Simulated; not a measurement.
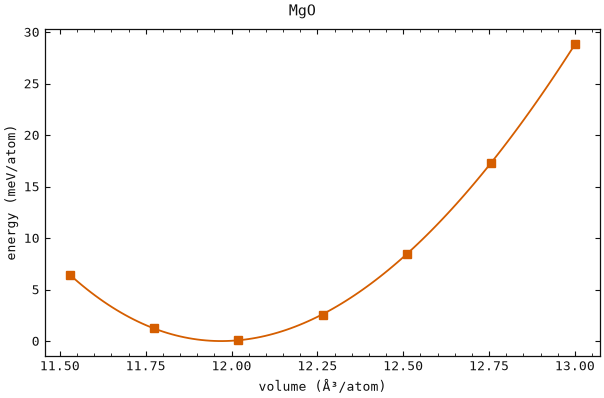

The picture above shows the energy against volume for MgO, space group F-43m (No. 216) (cell built by us, not taken from a database).

Starting cell:
```
CELL_PARAMETERS angstrom
0.00000 2.30616 2.30616
2.30616 0.00000 2.30616
2.30616 2.30616 0.00000
ATOMIC_POSITIONS crystal
Mg 0.50000 0.50000 0.50000
O 0.75000 0.75000 0.75000
```

Calculation: plane-wave DFT, no spin polarisation; energies at scaled volumes of the given cell, shape and fractions fixed, counted from the fit's minimum, third-order Birch-Murnaghan fit. Level: PBEsol.

- k mesh: 10×10×10
- occupations: Fermi–Dirac
- smearing width: 0.05 eV
- potentials: built-in PAW
- wave cutoff: 420 eV
- density cutoff: 1680 eV

Give the fitted equation-of-state parameters.

Answer. A third-order Birch–Murnaghan fit gives V0 = 11.97 Å³/atom, B0 = 119 GPa and B′ = 4.0.

Cost: the PBEsol equation of state behind this (2 atoms in its input) needed 7.4 s of wall time on 2 threads of Intel Xeon at 2.7 GHz. The host was shared, and the program was a development build.
